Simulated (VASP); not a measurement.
Geometry relaxation, with input and output: Mo3Si (part 2 of 4)

The same run, continued: Mo3Si (4 atoms in the cell); Kohn-Sham DFT of a periodic cell, PBE, VASP PAW PBE potentials, recommended, no spin polarisation (VASP 6.6.1); cutoff 520 eV, 5×5×5 k-mesh, Gaussian smearing of 0.15 eV. The structure was made by a generator; it need not be a known phase.

Geometry of the input (Å; fractional positions):
```
4.4593  0.0000  0.0000
-2.2297  3.8619  0.0000
0.0000  0.0000  4.4047
Si 0.0000  0.0000  0.4898
Mo 0.3333  0.6667  0.0759
Mo 0.6667  0.3333  0.0759
Mo 0.0000  0.0000  0.9114
```

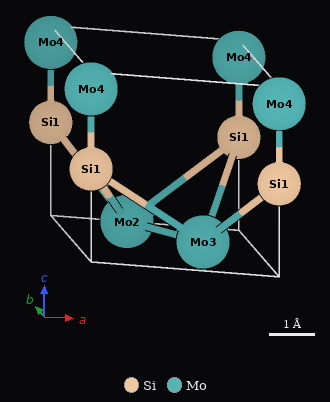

The starting structure (ball-and-stick view of the cell of the calculation, seen slightly off an axis; atoms are numbered from 1 in the order of the input).

OSZICAR, continued
```
RMM:   4    -0.338068539769E+02    0.12817E+00   -0.12162E+00   933   0.557E+00    0.371E+00
RMM:   5    -0.338444905890E+02   -0.37637E-01   -0.11169E+00   934   0.423E+00    0.135E+00
RMM:   6    -0.337836704693E+02    0.60820E-01   -0.12653E-01   855   0.215E+00    0.795E-01
RMM:   7    -0.337658515677E+02    0.17819E-01   -0.23271E-01  1009   0.174E+00    0.741E-01
RMM:   8    -0.337652292226E+02    0.62235E-03   -0.27900E-02   944   0.767E-01    0.175E-01
RMM:   9    -0.337660710551E+02   -0.84183E-03   -0.10346E-02   990   0.374E-01    0.146E-01
RMM:  10    -0.337659178771E+02    0.15318E-03   -0.23664E-03   757   0.227E-01    0.277E-02
RMM:  11    -0.337660269296E+02   -0.10905E-03   -0.11836E-03   738   0.107E-01    0.395E-02
RMM:  12    -0.337660222302E+02    0.46994E-05   -0.34901E-04   548   0.572E-02
   8 F= -.33766022E+02 E0= -.33742065E+02  d E =-.877140E+00
       N       E                     dE             d eps       ncg     rms          rms(c)
DAV:   1    -0.369688727242E+02   -0.32028E+01   -0.13863E+02   810   0.105E+02    0.146E+01
RMM:   2    -0.346178909608E+02    0.23510E+01   -0.73924E+00   823   0.182E+01    0.546E+00
RMM:   3    -0.341162353718E+02    0.50166E+00   -0.17303E+00   818   0.910E+00    0.241E+00
RMM:   4    -0.340228178202E+02    0.93418E-01   -0.76557E-01   905   0.514E+00    0.198E+00
RMM:   5    -0.340322791010E+02   -0.94613E-02   -0.17977E-01   937   0.244E+00    0.418E-01
RMM:   6    -0.340363924301E+02   -0.41133E-02   -0.70254E-02  1043   0.131E+00    0.222E-01
RMM:   7    -0.340373621866E+02   -0.96976E-03   -0.16353E-02   950   0.652E-01    0.109E-01
RMM:   8    -0.340375869358E+02   -0.22475E-03   -0.57079E-03   957   0.349E-01    0.597E-02
RMM:   9    -0.340377159335E+02   -0.12900E-03   -0.16879E-03   723   0.171E-01    0.150E-02
RMM:  10    -0.340377637551E+02   -0.47822E-04   -0.54656E-04   548   0.855E-02
   9 F= -.34037764E+02 E0= -.34014542E+02  d E =-.271742E+00
       N       E                     dE             d eps       ncg     rms          rms(c)
DAV:   1    -0.340378395876E+02   -0.12365E-03   -0.20321E-03   995   0.384E-01    0.523E-02
RMM:   2    -0.340378066743E+02    0.32913E-04   -0.17006E-04   483   0.782E-02
  10 F= -.34037807E+02 E0= -.34014621E+02  d E =-.271784E+00
       N       E                     dE             d eps       ncg     rms          rms(c)
DAV:   1    -0.339570013461E+02    0.80838E-01   -0.91953E+01   810   0.886E+01    0.158E+00
RMM:   2    -0.342394867935E+02   -0.28249E+00   -0.32027E+00   813   0.151E+01    0.156E+00
RMM:   3    -0.342313928957E+02    0.80939E-02   -0.33486E-01   871   0.443E+00    0.817E-01
RMM:   4    -0.342374068836E+02   -0.60140E-02   -0.10118E-01   946   0.191E+00    0.352E-01
RMM:   5    -0.342397126425E+02   -0.23058E-02   -0.22657E-02  1039   0.779E-01    0.152E-01
RMM:   6    -0.342403083250E+02   -0.59568E-03   -0.54215E-03   960   0.356E-01    0.425E-02
RMM:   7    -0.342404436056E+02   -0.13528E-03   -0.13816E-03   681   0.158E-01    0.202E-02
RMM:   8    -0.342404849485E+02   -0.41343E-04   -0.43781E-04   547   0.775E-02
  11 F= -.34240485E+02 E0= -.34212910E+02  d E =-.202678E+00
       N       E                     dE             d eps       ncg     rms          rms(c)
DAV:   1    -0.340823342557E+02    0.15811E+00   -0.81016E+01   810   0.831E+01    0.154E+00
RMM:   2    -0.343406004297E+02   -0.25827E+00   -0.29098E+00   818   0.142E+01    0.166E+00
RMM:   3    -0.343147471594E+02    0.25853E-01   -0.29837E-01   867   0.424E+00    0.749E-01
RMM:   4    -0.343202414253E+02   -0.54943E-02   -0.94709E-02   954   0.182E+00    0.326E-01
RMM:   5    -0.343222481366E+02   -0.20067E-02   -0.19882E-02  1041   0.716E-01    0.141E-01
RMM:   6    -0.343227907966E+02   -0.54266E-03   -0.49799E-03   953   0.330E-01    0.411E-02
RMM:   7    -0.343229059737E+02   -0.11518E-03   -0.12065E-03   641   0.145E-01    0.212E-02
RMM:   8    -0.343229475440E+02   -0.41570E-04   -0.45629E-04   549   0.694E-02
  12 F= -.34322948E+02 E0= -.34291019E+02  d E =-.285141E+00
       N       E                     dE             d eps       ncg     rms          rms(c)
DAV:   1    -0.343042733996E+02    0.18633E-01   -0.87289E+00   856   0.273E+01    0.557E-01
RMM:   2    -0.343338801079E+02   -0.29607E-01   -0.33516E-01   817   0.458E+00    0.599E-01
RMM:   3    -0.343292633533E+02    0.46168E-02   -0.33194E-02   866   0.141E+00    0.212E-01
RMM:   4    -0.343298581569E+02   -0.59480E-03   -0.10012E-02   966   0.599E-01    0.101E-01
RMM:   5    -0.343300750315E+02   -0.21687E-03   -0.23415E-03   883   0.234E-01    0.415E-02
RMM:   6    -0.343301235830E+02   -0.48551E-04   -0.47721E-04   560   0.106E-01
  13 F= -.34330124E+02 E0= -.34296436E+02  d E =-.292317E+00
       N       E                     dE             d eps       ncg     rms          rms(c)
DAV:   1    -0.360845397654E+02   -0.17545E+01   -0.46576E+01   838   0.596E+01    0.113E+01
RMM:   2    -0.345262309284E+02    0.15583E+01   -0.72082E+00   818   0.164E+01    0.316E+00
RMM:   3    -0.344715068967E+02    0.54724E-01   -0.18616E+00   886   0.674E+00    0.249E+00
RMM:   4    -0.343896188818E+02    0.81888E-01   -0.35826E-01   876   0.335E+00    0.156E+00
RMM:   5    -0.344003771235E+02   -0.10758E-01   -0.27108E-01   885   0.216E+00    0.617E-01
RMM:   6    -0.343883783815E+02    0.11999E-01   -0.29587E-02   849   0.107E+00    0.402E-01
RMM:   7    -0.343823129144E+02    0.60655E-02   -0.46252E-02   938   0.808E-01    0.235E-01
RMM:   8    -0.343830439209E+02   -0.73101E-03   -0.80517E-03   895   0.347E-01    0.120E-01
RMM:   9    -0.343829671218E+02    0.76799E-04   -0.13309E-03   733   0.138E-01    0.759E-02
RMM:  10    -0.343828545058E+02    0.11262E-03   -0.89800E-04   698   0.108E-01    0.112E-02
RMM:  11    -0.343828603147E+02   -0.58089E-05   -0.12176E-04   467   0.438E-02
  14 F= -.34382860E+02 E0= -.34350789E+02  d E =-.527367E-01
       N       E                     dE             d eps       ncg     rms          rms(c)
DAV:   1    -0.344159444883E+02   -0.33090E-01   -0.83916E-01   919   0.811E+00    0.138E+00
RMM:   2    -0.343867989492E+02    0.29146E-01   -0.14028E-01   824   0.228E+00    0.432E-01
RMM:   3    -0.343865939241E+02    0.20503E-03   -0.35968E-02   896   0.913E-01    0.346E-01
RMM:   4    -0.343844477792E+02    0.21461E-02   -0.69913E-03   864   0.467E-01    0.169E-01
RMM:   5    -0.343847188995E+02   -0.27112E-03   -0.67914E-03   862   0.325E-01    0.105E-01
RMM:   6    -0.343843101037E+02    0.40880E-03   -0.85634E-04   650   0.183E-01    0.511E-02
RMM:   7    -0.343842808215E+02    0.29282E-04   -0.94961E-04   686   0.111E-01
  15 F= -.34384281E+02 E0= -.34352038E+02  d E =-.541572E-01
       N       E                     dE             d eps       ncg     rms          rms(c)
DAV:   1    -0.348520780490E+02   -0.46777E+00   -0.20463E+01   810   0.401E+01    0.478E+00
RMM:   2    -0.346955453882E+02    0.15653E+00   -0.23866E+00   886   0.821E+00    0.373E+00
RMM:   3    -0.344087793536E+02    0.28677E+00   -0.56041E-01   823   0.452E+00    0.116E+00
RMM:   4    -0.343925466118E+02    0.16233E-01   -0.18530E-01   892   0.248E+00    0.568E-01
RMM:   5    -0.343902045487E+02    0.23421E-02   -0.29359E-02   913   0.104E+00    0.208E-01
RMM:   6    -0.343905337313E+02   -0.32918E-03   -0.82759E-03   973   0.505E-01    0.803E-02
RMM:   7    -0.343907610615E+02   -0.22733E-03   -0.24229E-03   830   0.235E-01    0.500E-02
RMM:   8    -0.343907680902E+02   -0.70287E-05   -0.54422E-04   603   0.105E-01
  16 F= -.34390768E+02 E0= -.34359575E+02  d E =-.648727E-02
       N       E                     dE             d eps       ncg     rms          rms(c)
DAV:   1    -0.344815587745E+02   -0.90798E-01   -0.37051E+00   810   0.170E+01    0.204E+00
RMM:   2    -0.344352530625E+02    0.46306E-01   -0.34957E-01   859   0.326E+00    0.133E+00
RMM:   3    -0.344038164069E+02    0.31437E-01   -0.79827E-02   825   0.175E+00    0.496E-01
RMM:   4    -0.343982606527E+02    0.55558E-02   -0.22135E-02   857   0.989E-01    0.198E-01
RMM:   5    -0.343985315896E+02   -0.27094E-03   -0.56850E-03   946   0.418E-01    0.103E-01
RMM:   6    -0.343985976031E+02   -0.66013E-04   -0.13856E-03   734   0.186E-01    0.376E-02
RMM:   7    -0.343986070633E+02   -0.94602E-05   -0.33066E-04   546   0.965E-02
  17 F= -.34398607E+02 E0= -.34366992E+02  d E =-.143262E-01
       N       E                     dE             d eps       ncg     rms          rms(c)
DAV:   1    -0.343986910055E+02   -0.93402E-04   -0.29003E-03   990   0.462E-01    0.603E-02
RMM:   2    -0.343986716606E+02    0.19345E-04   -0.51268E-04   658   0.107E-01
  18 F= -.34398672E+02 E0= -.34367076E+02  d E =-.143908E-01
       N       E                     dE             d eps       ncg     rms          rms(c)
DAV:   1    -0.344238353541E+02   -0.25144E-01   -0.75238E-01   867   0.786E+00    0.119E+00
RMM:   2    -0.344029201308E+02    0.20915E-01   -0.11782E-01   828   0.208E+00    0.481E-01
RMM:   3    -0.344008428164E+02    0.20773E-02   -0.30249E-02   868   0.893E-01    0.284E-01
RMM:   4    -0.343992191237E+02    0.16237E-02   -0.58816E-03   880   0.427E-01    0.137E-01
RMM:   5    -0.343993665630E+02   -0.14744E-03   -0.45593E-03   795   0.275E-01    0.896E-02
RMM:   6    -0.343991037087E+02    0.26285E-03   -0.65462E-04   638   0.162E-01    0.391E-02
RMM:   7    -0.343990974175E+02    0.62912E-05   -0.56763E-04   651   0.837E-02
  19 F= -.34399097E+02 E0= -.34367030E+02  d E =-.425757E-03
```

Parts of OUTCAR
```
SYSTEM = SiMo3
   PREC = Normal
   ENCUT = 520
   EDIFF = 1E-4
   ISMEAR = 0
   LREAL = .FALSE.
   LASPH = .TRUE.
   NELM = 60
   ISIF = 3
   GGA = PE
   IBRION = 2
   NSW = 24
   EDIFFG = -0.08

 ion  position               nearest neighbor table
   1  0.000  0.000  0.490-   4 1.86   4 2.55   2 3.15   3 3.15   2 3.15   3 3.15   3 3.15   2 3.15

   2  0.333  0.667  0.076-   3 2.57   3 2.57   3 2.57   4 2.67   4 2.67   4 2.67   1 3.15   1 3.15
                             1 3.15
   3  0.667  0.333  0.076-   2 2.57   2 2.57   2 2.57   4 2.67   4 2.67   4 2.67   1 3.15   1 3.15
                             1 3.15
   4  0.000  0.000  0.911-   1 1.86   1 2.55   2 2.67   3 2.67   2 2.67   3 2.67   3 2.67   2 2.67

  LATTYP: Found a hexagonal cell.
 ALAT       =     4.4593246300
 C/A-ratio  =     0.9877540425

  Lattice vectors:

 A1 = (   4.4593246300,   0.0000000000,   0.0000000000)
 A2 = (  -2.2296623100,   3.8618884100,   0.0000000000)
 A3 = (   0.0000000000,   0.0000000000,   4.4047159300)

Analysis of symmetry for initial positions (statically):
=====================================================================
 Subroutine PRICEL returns:
 Original cell was already a primitive cell.

 Routine SETGRP: Setting up the symmetry group for a
 hexagonal supercell.

 Subroutine GETGRP returns: Found 12 space group operations
 (whereof 12 operations were pure point group operations)
 out of a pool of 24 trial point group operations.

The static configuration has the point symmetry C_6v.

Analysis of symmetry for dynamics (positions and initial velocities):
=====================================================================
 Subroutine PRICEL returns:
 Original cell was already a primitive cell.

 Routine SETGRP: Setting up the symmetry group for a
 hexagonal supercell.

 Subroutine GETGRP returns: Found 12 space group operations
 (whereof 12 operations were pure point group operations)
 out of a pool of 24 trial point group operations.

The dynamic configuration has the point symmetry C_6v.

 Subroutine INISYM returns: Found 12 space group operations
 (whereof 12 operations are pure point group operations),
 and found     1 'primitive' translations

----------------------------------------------------------------------------------------

                                     Primitive cell

  volume of cell :      75.8554

  direct lattice vectors                    reciprocal lattice vectors
     4.459324630  0.000000000  0.000000000     0.224249204  0.129470338  0.000000000
    -2.229662310  3.861888410  0.000000000     0.000000000  0.258940677  0.000000000
     0.000000000  0.000000000  4.404715930     0.000000000  0.000000000  0.227029397

  length of vectors
     4.459324630  4.459324625  4.404715930     0.258940677  0.258940677  0.227029397

  position of ions in fractional coordinates (direct lattice)
     0.000000000  0.000000000  0.489785990
     0.333333330  0.666666670  0.075919910
     0.666666670  0.333333330  0.075919910
     0.000000000  0.000000000  0.911417440

  ion indices of the primitive-cell ions
   primitive index   ion index
                 1           1
                 2           2
                 3           3
                 4           4

----------------------------------------------------------------------------------------

 KPOINTS: regular mesh

Automatic generation of k-mesh.
 Grid dimensions read from file:
 generate k-points for:    5    5    5

 Generating k-lattice:

  Cartesian coordinates                     Fractional coordinates (reciprocal lattice)
     0.044849841  0.025894068  0.000000000     0.200000000 -0.000000000  0.000000000
     0.000000000  0.051788135  0.000000000     0.000000000  0.200000000  0.000000000
     0.000000000  0.000000000  0.045405879     0.000000000  0.000000000  0.200000000

  Length of vectors
     0.051788135  0.051788135  0.045405879

  Shift w.r.t. Gamma in fractional coordinates (k-lattice)
     0.000000000  0.000000000  0.000000000

 Subroutine IBZKPT returns following result:
 ===========================================

 Found     15 irreducible k-points:

 Following reciprocal coordinates:
            Coordinates               Weight
  0.000000  0.000000  0.000000      1.000000
  0.200000 -0.000000  0.000000      6.000000
  0.400000  0.000000  0.000000      6.000000
  0.200000  0.200000  0.000000      6.000000
  0.400000  0.200000  0.000000      6.000000
  0.000000  0.000000  0.200000      2.000000
  0.200000 -0.000000  0.200000     12.000000
  0.400000  0.000000  0.200000     12.000000
  0.200000  0.200000  0.200000     12.000000
  0.400000  0.200000  0.200000     12.000000
  0.000000  0.000000  0.400000      2.000000
  0.200000 -0.000000  0.400000     12.000000
  0.400000  0.000000  0.400000     12.000000
  0.200000  0.200000  0.400000     12.000000
  0.400000  0.200000  0.400000     12.000000
   k-points           NKPTS =     15   k-points in BZ     NKDIM =     15   number of bands    NBANDS=     27
   number of dos      NEDOS =    301   number of ions     NIONS =      4
   total plane-waves  NPLWV =  21952
   dimension x,y,z NGX =    28 NGY =   28 NGZ =   28
   dimension x,y,z NGXF=    56 NGYF=   56 NGZF=   56
   ions per type =               1   3
   NGX,Y,Z   is equivalent  to a cutoff of  10.44, 10.44, 10.57 a.u.
   NGXF,Y,Z  is equivalent  to a cutoff of  20.88, 20.88, 21.14 a.u.
 SYSTEM =  SiMo3
   PREC   = normal    normal or accurate (medium, high low for compatibility)
   ISTART =      0    job   : 0-new  1-cont  2-samecut
   ICHARG =      2    charge: 1-file 2-atom 10-const
   ISPIN  =      1    spin polarized calculation?
   LNONCOLLINEAR =      F non collinear calculations
   LSORBIT =      F    spin-orbit coupling
   LASPH  =      T    aspherical Exc in radial PAW
   ENCUT  =  520.0 eV  38.22 Ry    6.18 a.u.   8.29  8.29  8.19*2*pi/ulx,y,z
   NELM   =     60;   NELMIN=  2; NELMDL= -5     # of ELM steps
   EDIFF  = 0.1E-03   stopping-criterion for ELM
   LREAL  =      F    real-space projection
   EDIFFG = -.8E-01   stopping-criterion for IOM
   NSW    =     24    number of steps for IOM
   IBRION =      2    ionic relax: 0-MD 1-quasi-New 2-CG
   NFREE  =      1    steps in history (QN), initial steepest desc. (CG)
   ISIF   =      3    stress and relaxation
   ISYM   =      2    0-nonsym 1-usesym 2-fastsym
   POTIM  = 0.5000    time-step for ionic-motion
   TEBEG  =    0.0;   TEEND  =   0.0 temperature during run
   PSTRESS=    0.0 pullay stress
   NELECT =      46.0000    total number of electrons
   NUPDOWN=      -1.0000    fix difference up-down
   EMIN   =  10.00;   EMAX   =-10.00  energy-range for DOS
   EFERMI =   0.00;   METHOD = LEGACY
   ISMEAR =     0;   SIGMA  =   0.15  broadening in eV -4-tet -1-fermi 0-gaus
   EFERMI_NEDOS =   21; number of points for ismear=-14 and -15
   IALGO  =     68    algorithm
   IMIX   =      4    mixing-type and parameters
     AMIX     =   0.40;   BMIX     =  1.00
     AMIX_MAG =   1.60;   BMIX_MAG =  1.00
  volume/ion in A,a.u.               =      18.96       127.97
  Fermi-wavevector in a.u.,A,eV,Ry     =   1.385687  2.618569 26.124941  1.920129
  Thomas-Fermi vector in A             =   2.510074
   LORBIT       =      0    0 simple, 1 ext, 2 COOP (PROOUT), +10 PAW based schemes
   GGA     = PE    functional components
   LHFCALC =     F    Hartree Fock is set to
   AEXX    =    0.0000 exact exchange contribution
   IVDW    =     0    specifies the selected vdW correction
   LEPSILON=     F    determine dielectric tensor
   LRPA    =     F    only Hartree local field effects (RPA)
 conjugate gradient relaxation of ions
 non-spin polarized calculation
 RMM-DIIS sequential band-by-band and
 Gauss-broadening in eV      SIGMA  =   0.15
  energy-cutoff  :      520.00
  volume of cell :       75.86
 maximum number of plane-waves:      2063
   NGX = 17   NGY = 17   NGZ = 17

--------------------------------------- Ionic step        1  -------------------------------------------

 number of electron      45.9999993 magnetization

 Free energy of the ion-electron system (eV)
  ---------------------------------------------------
  ext. energy  EPLUGINS =         0.00000000
  ---------------------------------------------------
  free energy    TOTEN  =       -30.11231626 eV

  energy without entropy =      -30.05913102  energy(sigma->0) =      -30.08572364

------------------------ aborting loop because EDIFF is reached ----------------------------------------

  FORCE on cell =-STRESS in cart. coord.  units (eV):
  Direction    XX          YY          ZZ          XY          YZ          ZX
  --------------------------------------------------------------------------------------
  -------------------------------------------------------------------------------------
  Total        0.9235200      0.9235200     30.6035229      0.0000000      0.0000000      0.0000000
  in kB       19.5060868     19.5060868    646.3909843      0.0000000      0.0000000      0.0000000
  external PRESSURE =     228.4677193 kB  Pullay stress =       0.0000000 kB

 VOLUME and BASIS-vectors are now :
```

The PBE cell relaxation behind this (4 atoms in its input) took 5.2 min on one MPI rank of Intel Xeon Platinum 8259CL (Skylake/Cascade Lake). Launch command: `mpirun -np 1 vasp_std > vasp.out`. The host was shared with other jobs, which can slow a run.
